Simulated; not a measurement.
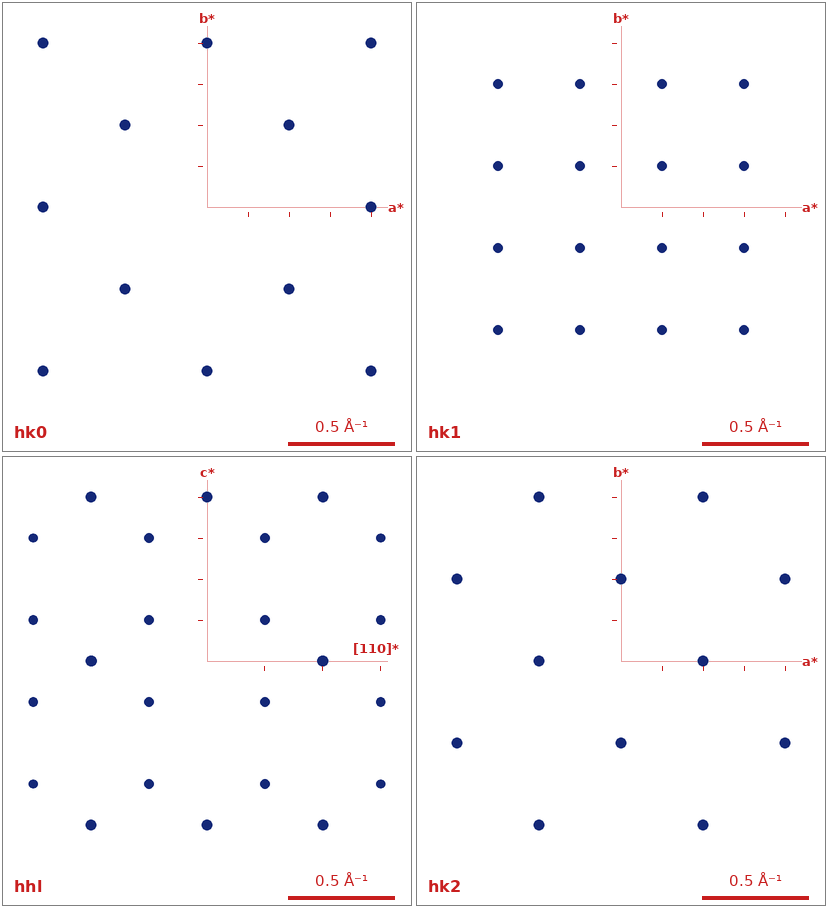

Simulated precession-type sections (neutrons; kinematic intensities, B = 0.5 Å²). The ticks mark integer indices of the conventional cell.

The compound is Co. Structure: the end point of a relaxation with the program, DFT, RPBE, plane waves (420 eV) with PAW, scalar-relativistic; the starting structure was generated, so it need not be a known form of this composition.

What cell do the layers give?

a* = 0.195, b* = 0.195, c* = 0.195 Å⁻¹; the cell is cubic with a = 5.14 Å.

List the systematic absences.

Reflections are present only under these conditions. hkl: h + k = 2n, h + l = 2n; hk0: h = 2n, h + k = 4n; hhl: h + l = 2n; h00: h = 4n. The lattice is face-centred (F). Further gaps, such as 2 2 2, 4 4 2, come from atoms on special positions, not from the group's general conditions.

Which space groups fit?

The intensities have Laue symmetry m-3m (the hk0 layer shows 4mm, hk1 shows 4mm). With these conditions only Fd-3m (No. 227) fits.

Time and hardware: the RPBE relaxation behind this (2 atoms in its input) took 1.7 min of wall time on 2 threads of Intel Xeon Platinum 8175M (Skylake/Cascade Lake). The host was shared, so the time is rough. The program was a development build.
